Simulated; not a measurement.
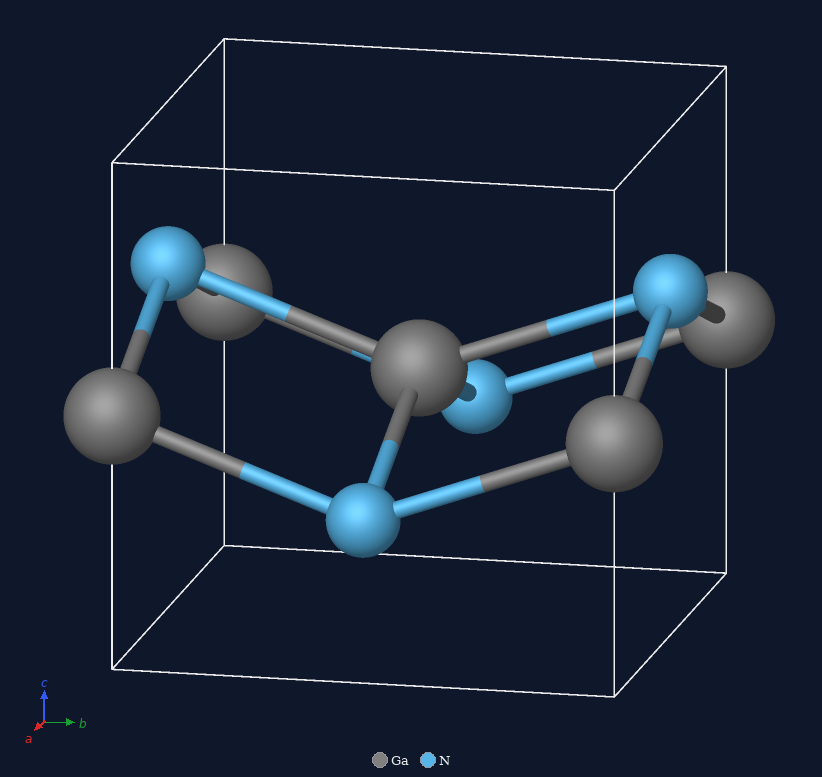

A ball-and-stick rendering, viewed slightly off an axis. The wireframe shows the simulation cell.

```xyz
4
Lattice="3.7596 0.0000 0.0000 0.0000 3.7596 0.0000 0.0000 0.0000 3.8190" Properties=species:S:1:pos:R:3 pbc="T T T"
Ga    3.7596    0.0000    1.9095
Ga    1.8798    1.8798    1.9095
N     1.8798    0.0000    2.5916
N     0.0000    1.8798    1.2274
```

Run with DFT PBE, scalar-relativistic, plane waves, PAW and these settings: plane-wave cutoff 420 eV, an 8×8×8 k-point mesh, Gaussian smearing of 0.02 eV, no spin polarisation.

**State the Bader charges by element.**

Ga +1.57 e; N -1.57 e.

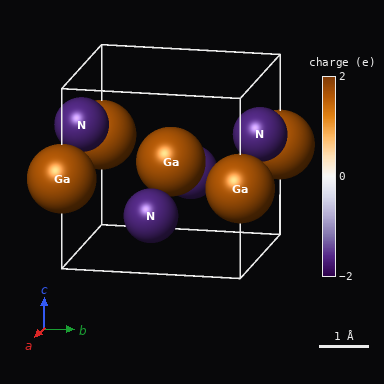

The atoms coloured by those charges.

The cell started as a random cell made by a generator, so it need not be a real form of the compound. Earlier steps of the study may have refined or changed the cell and positions. The program was used for an electronic-structure calculation on it.

The PBE single point behind this (4 atoms in its input) needed 67 s of wall time on one thread of Intel Xeon Platinum 8259CL (Skylake/Cascade Lake), with a peak memory of 0.45 GiB. The host was shared, and the program was a development build.
